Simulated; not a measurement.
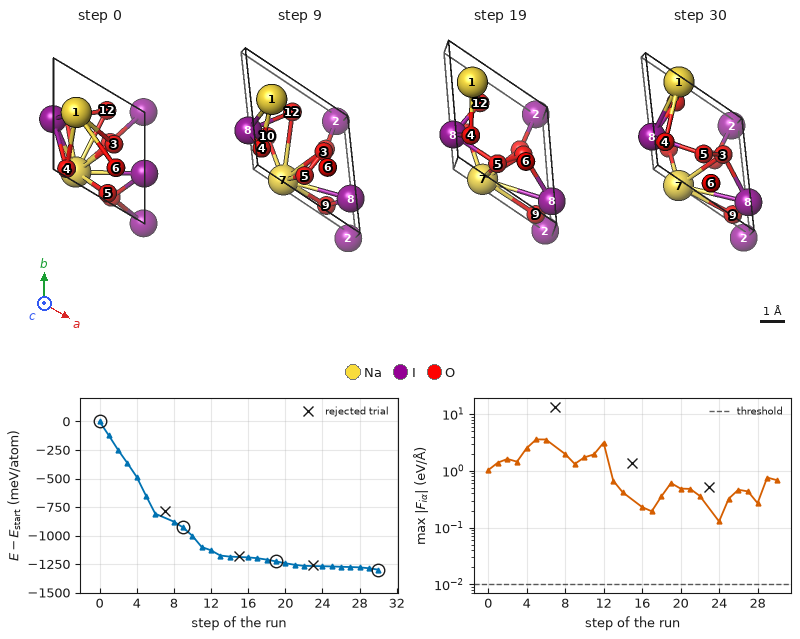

Frames of a relaxation of a crystal of NaIO$_{4}$ (built on the NdInCu4-216 type type), marked on the history of the run. A ball-and-stick model of the cell of the calculation, reduced to other axes, seen along the c axis. Lengths and directions refer to the drawn axes.

Case: shaken.

Level of theory: DFT, PBEsol, plane waves, PAW. Settings: plane-wave cutoff 420 eV; k-point mesh 6 × 6 × 6; occupations fermi dirac; smearing width 0.05 eV; no spin polarisation; cell and atoms relaxed; force threshold 0.01 eV/Å; at most 120 steps.

### Describe the path.

The run was cut off at its time limit before the relaxation converged, so the last structure is only a point on the way. Over 27 accepted moves (30 points after the start) the energy falls by 1298 meV per atom. Largest force component: 1 eV/Å at the start, 0.69 eV/Å at the end. Pressure: −1.03 GPa at the start and −0.09 GPa at the end. The line search rejected the trial steps at points 7, 15, 23 of the run, counted from 0. The largest move relative to the cell is that of an O atom, 1.84 Å roughly along +b. By element the largest moves are O 1.84 Å, Na 1.65 Å, I 0.99 Å. Cell: a 4.614 → 5.072 Å (+9.9 %), b 4.647 → 4.708 Å (+1.3 %), c 7.983 → 9.218 Å (+15.5 %), α 91.1° → 89.0°, β 105.9° → 106.1°, γ 119.2° → 128.5°. Volume +14.6 %. Near-neighbour distances that change, for instance: Na–O 2.680 → 5.219 Å, Na–O 2.814 → 5.117 Å, Na–O 2.516 → 4.745 Å, Na–O 2.755 → 4.941 Å. New near contacts form: I–O (2.83 → 1.90 Å), O–O (2.22 → 1.28 Å). Near contacts open: I–Na (2.95 → 4.36 Å), Na–O (2.52 → 4.75 Å), Na–O (2.80 → 4.29 Å). Among the angles between lasting bonds that change: Na–O–I 69.8° → 126.4°, Na–I–O 153.3° → 102.7°, Na–O–Na 120.1° → 165.9°. The space group stays P1 (No. 1). Cost: 19 min on 1 × NVIDIA H100 80GB HBM3 with 2 threads of AMD EPYC 7R13 Processor (Zen 3) (shared host), peak memory 1.4 GiB. From step 0 to 9: an O atom moves most (1.16 Å), volume +14.7 %, energy −929 meV per atom. From step 9 to 19: an O atom moves most (1.05 Å), volume +3.7 %, energy −297 meV per atom. From step 19 to 30: a Na atom moves most (0.95 Å), volume −3.6 %, energy −72.1 meV per atom.

```csv
step,"E − E(0), meV/atom","largest force component, eV/Å","pressure, GPa","volume, Å³/atom",note
0,0.00,1.0254,-1.03,11.773,
1,-122.58,1.3925,-1.86,12.008,
2,-249.75,1.6209,-2.13,12.271,
3,-364.99,1.4501,0.58,12.344,
4,-485.44,2.5085,3.75,12.442,
5,-649.58,3.5799,5.62,12.622,
6,-807.95,3.5628,9.01,12.947,
7,-785.73,13.5025,3.22,13.910,rejected
8,-877.40,1.9802,-0.61,13.414,
9,-928.86,1.3242,-0.24,13.501,
10,-1002.03,1.7248,0.78,13.563,
11,-1099.39,1.9502,1.86,13.704,
12,-1128.63,3.1367,4.52,13.958,
13,-1174.40,0.6707,1.17,14.050,
14,-1183.68,0.4165,0.16,14.140,
15,-1180.36,1.3632,-3.37,14.263,rejected
16,-1190.70,0.2305,-0.17,14.153,
17,-1197.80,0.1938,-0.30,14.156,
18,-1210.22,0.3540,-0.59,14.095,
19,-1225.74,0.6094,-1.20,13.996,
21,-1255.27,0.4812,-0.19,13.834,
22,-1264.84,0.3616,0.03,13.794,
23,-1260.65,0.5291,0.25,13.803,rejected
24,-1267.99,0.1285,-0.01,13.861,
25,-1270.03,0.3233,0.06,13.747,
26,-1272.83,0.4645,0.05,13.620,
27,-1275.20,0.4348,-0.07,13.577,
28,-1277.92,0.2703,0.10,13.584,
29,-1285.77,0.7620,-0.19,13.551,
30,-1297.85,0.6860,-0.09,13.492,
```
